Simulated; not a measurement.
**Energy of TaN along an even scaling of the cell**

System: TaN (4 atoms in the cell).
Method: Kohn-Sham DFT of a periodic cell, PBE, built-in PAW, no spin polarisation.

The 5 runs differ only in the geometry, by an even scaling of the cell at fixed fractional positions. The structure was built on a prototype by a generator; it need not be a known phase.

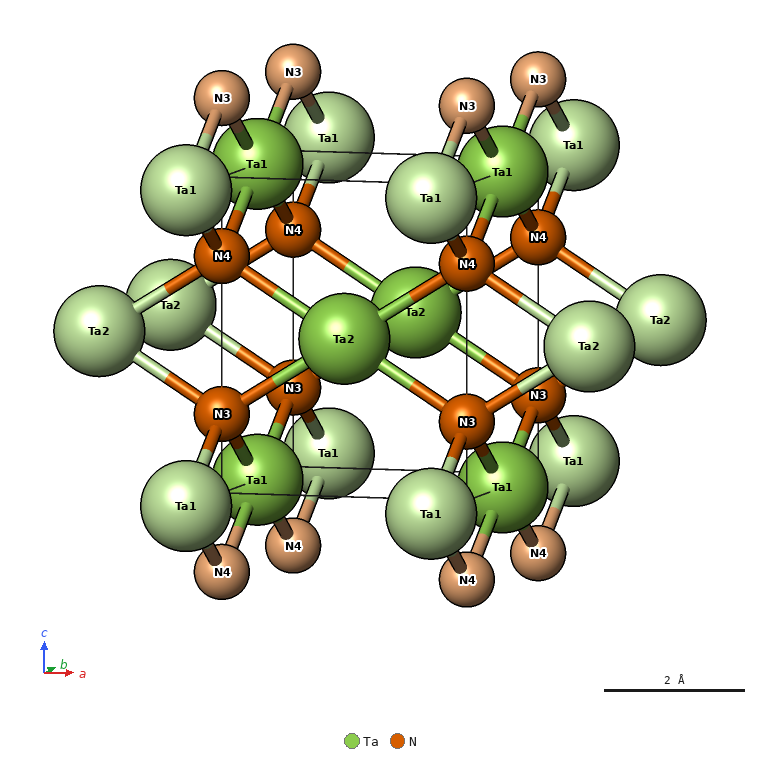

Figure 1. The structure of run 3 (ball-and-stick view of the cell of the calculation, seen slightly off an axis; neighbours outside the cell are drawn fainter; atoms are numbered from 1 in the order of the input).

**Input of run 3**
```yaml
crystal:
  lattice:
    - [3.66304048, 0.0, 0.0]
    - [0.0, 3.66304048, 0.0]
    - [0.0, 0.0, 4.56049398]
  atoms:
    - { symbol: Ta, position: [0.0, 0.5, 0.0] }
    - { symbol: Ta, position: [0.5, 0.0, 0.5] }
    - { symbol: "N", position: [0.0, 0.0, 0.25] }
    - { symbol: "N", position: [0.0, 0.0, 0.75] }
hamiltonian:
  xc: pbe
  pseudopotentials: { kind: paw }
kpoints:
  mp_grid: { grid: [7, 7, 6] }
scf:
  occupations: { method: fermi_dirac, width: 0.05 }
output:
  forces: true
  stress: true
  eigenvalues: true
```

Command:
```bash
dft run input.yaml --threads 2 --pin off --max-ram 5632MiB --backend cpu --events-out ev --progress --plain --runs-dir out
```

Run 2 differs from it as follows:
```diff
-    - [3.66304048, 0.0, 0.0]
-    - [0.0, 3.66304048, 0.0]
-    - [0.0, 0.0, 4.56049398]
+    - [3.6384555749, 0.0, 0.0]
+    - [0.0, 3.6384555749, 0.0]
+    - [0.0, 0.0, 4.5298857156]
```

**Results, with one run withheld**

| run | volume per atom (Å³) | free energy per atom, from the lowest run given (meV) | pressure (GPa) |
| --- | --- | --- | --- |
| 1 | 14.686 | 0.00 | −13.15 |
| 2 | 14.992 | ? | ? |
| 3 | 15.298 | 63.35 | −19.77 |
| 4 | 15.604 | 103.79 | −22.53 |
| 5 | 15.910 | 149.18 | −24.98 |

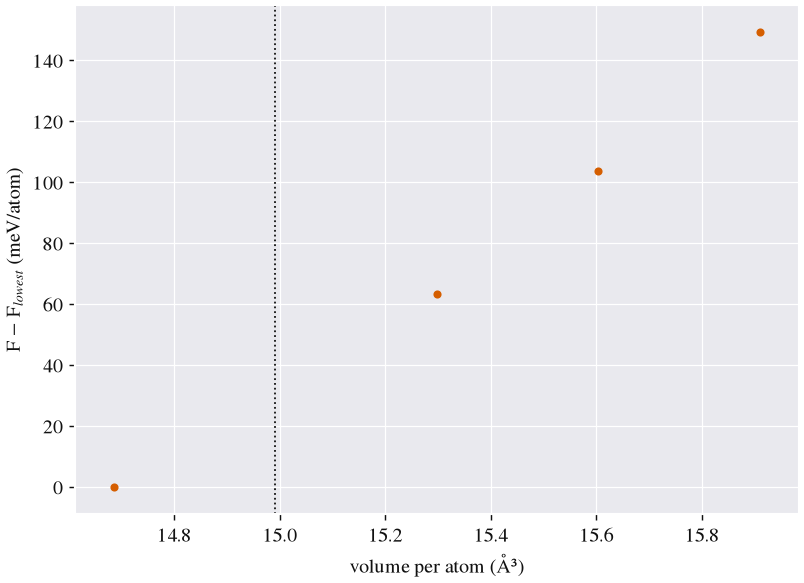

Figure 2. Free energy per atom of the runs given; the dotted line marks run 2.

Fit the runs given and predict run 2.

A quadratic polynomial in V^(−2/3) (the Birch–Murnaghan form), fitted to the 4 runs given, misses them by at most 0.02 meV per atom. With x = V^(−2/3) − 0.16181 Å⁻², it reads F = 71.571 − 18103 x + 7.3136e+05 x² (meV per atom). At run 2 it gives 28.55 meV per atom, and the run itself gives 28.49. The slope of the fit gives a pressure −dF/dV of −16.65 GPa there, and the run prints −16.65 GPa. The fit has no minimum inside this range.

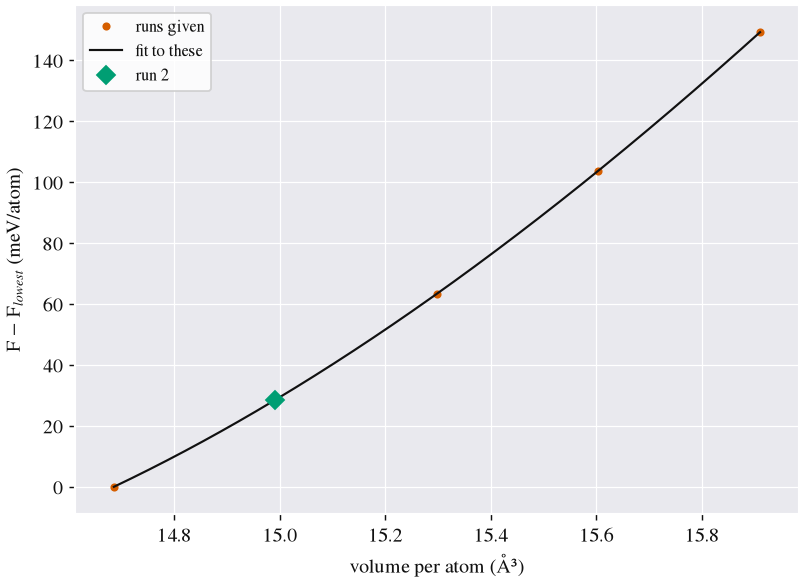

Figure 3. The fit and the withheld run.

**Output, shortened to warnings, some set-up lines, iterations and results (run 2)**
```
Basis set: ecut = 420 eV, 1199 PW (Γ), exchange–correlation on 50×50×64 points (8 copies of the dense FFT grid, shifted against one another)
Symmetry: 16 space group operations
k-points: 40 of 294
Initial density: superposition of atomic densities (neutral atoms: chi_scale 0, normalization atom), corrected by the library's trained network
[...]
SCF iter   1: F=—  HF=-20633.140055 eV  |F-HF|=—  |Δ(HF+E_count)|=         —  Δρ=5.20e-3  dr2=1.53e-2  ethr=1.77e-3  ⟨swp⟩=5.1  Hψ=3901  notcnv=0
SCF iter   2: F=—  HF=-20633.138912 eV  |F-HF|=—  |Δ(HF+E_count)|=   1.14e-3  Δρ=3.21e-3  dr2=6.81e-3  ethr=4.26e-5  ⟨swp⟩=1.2  Hψ=1207  notcnv=0
SCF iter   3: F=—  HF=-20633.138015 eV  |F-HF|=—  |Δ(HF+E_count)|=   8.97e-4  Δρ=6.39e-4  dr2=2.91e-4  ethr=1.89e-5  ⟨swp⟩=2.9  Hψ=1487  notcnv=0
SCF iter   4: F=—  HF=-20633.138029 eV  |F-HF|=—  |Δ(HF+E_count)|=   1.38e-5  Δρ=2.98e-4  dr2=4.54e-5  ethr=8.09e-7  ⟨swp⟩=2.0  Hψ=1176  notcnv=0
SCF iter   5: F=—  HF=-20633.138027 eV  |F-HF|=—  |Δ(HF+E_count)|=   1.79e-6  Δρ=7.24e-5  dr2=3.18e-6  ethr=1.26e-7  ⟨swp⟩=2.1  Hψ=1116  notcnv=0
SCF iter   6: F=—  HF=-20633.138028 eV  |F-HF|=—  |Δ(HF+E_count)|=   9.13e-7  Δρ=1.70e-5  dr2=1.92e-7  ethr=8.83e-9  ⟨swp⟩=2.2  Hψ=1170  notcnv=0
SCF iter   7: F=-20633.138028 eV  HF=-20633.138028 eV  |F-HF|=1.40e-9  |Δ(HF+E_count)|=   8.28e-8  Δρ=3.82e-6  dr2=7.25e-9  ethr=2.78e-10  ⟨swp⟩=4.2  Hψ=2962  notcnv=0
SCF 1 converged in 7 iterations: F = -20633.138028 eV  dr2 = 7.25e-9
SCF converged after 7 iterations
Free energy (F): -20633.138028 eV
Harris-Foulkes:  -20633.138028 eV  (|F-HF|=1.40e-9)
Internal energy: -20633.124117 eV  (E = F + TS)
E sigma→0 (E₀):  -20633.131073 eV
Entropy (-TS):   -0.013911 eV (-3.478 meV/atom)
Fermi energy:    13.790014 eV
--- Per-component energies (eV) ---
  E_band       = -329.092139
  E_kinetic    = 980.242659
  E_local      = -1906.232010  (includes V_loc(G=0)·N_el)
  E_nonlocal   = 117.696896
  E_hartree    = 647.634077
  E_xc         = -552.218007
  E_vxc        = -554.366188  (∫ρ·V_xc dr)
  E_paw        = -17045.685808  (= ΣΔE_a)
  E_vpaw       = -261.701121  (= ΣTr[D̂ρ^β])
  E_aug_tail   = 0.000553  (compensation charges beyond the density's cutoff)
  E_ewald      = -2874.562477
  E_smearing   = -0.013911  (= −TS)
  E_closure    = -0.000000  (closes the sum)
  Σ components = -20633.138028   (vs F -20633.138028, Δ=0.00e0)
--- Forces (eV/Å), atoms counted from 1 ---
  atom   1  Ta     0.00000000     0.00000000     0.00000000
  atom   2  Ta     0.00000000    -0.00000000    -0.00000000
  atom   3  N      0.00000000     0.00000000     0.00000000
  atom   4  N     -0.00000000     0.00000000     0.00000000
  max |Σ_I F_I| component: 5.55e-17 eV/Å
--- Stress (GPa, compression-positive) ---
      -27.863562      -0.000000      -0.000000
       -0.000000     -27.863562      -0.000000
       -0.000000      -0.000000       5.770841
  P = ⅓ Tr σ = -16.6521 GPa (-166.521 kbar)
```

Notes: Spin–orbit coupling is left out, which matters for Ta.
